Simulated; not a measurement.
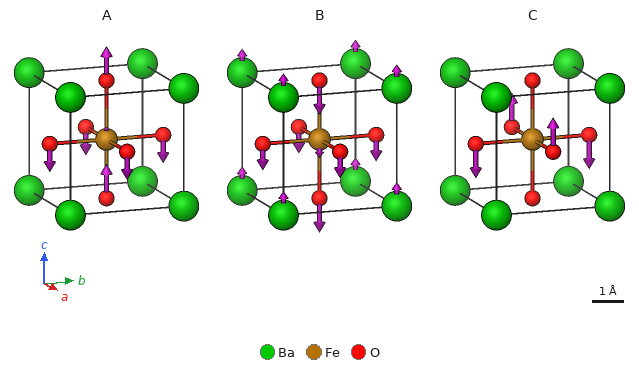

Modes of crystalline BaFeO$_{3}$ (a generated structure), space group Pm-3m (No. 221), at the zone centre (one member of each degenerate set). The purple arrows give the relative displacements of the atoms. Style: ball-and-stick. Shown: the cell of the calculation, slightly off an axis. Only the shorter bonds are drawn.

All numbers below come from DFT PBE, scalar-relativistic, plane waves, PAW.

The frequencies depend somewhat on the k-mesh and the smearing.

**Which are infrared-active and which Raman-active?**

A is T₁u, infrared-active by symmetry (424 cm⁻¹). B is T₁u, infrared-active by symmetry (176 cm⁻¹). C is T₂u, silent by symmetry (neither infrared- nor Raman-active) (302 cm⁻¹). The crystal has a centre of inversion, so no mode is both. In a metal the free carriers screen the infrared response.

Time and hardware: the PBE phonon run behind this took 29 min of wall time on one thread of Intel Xeon 6975P-C (Granite Rapids), with a peak memory of 1.9 GiB. The host was shared with other jobs. The program was a development build.
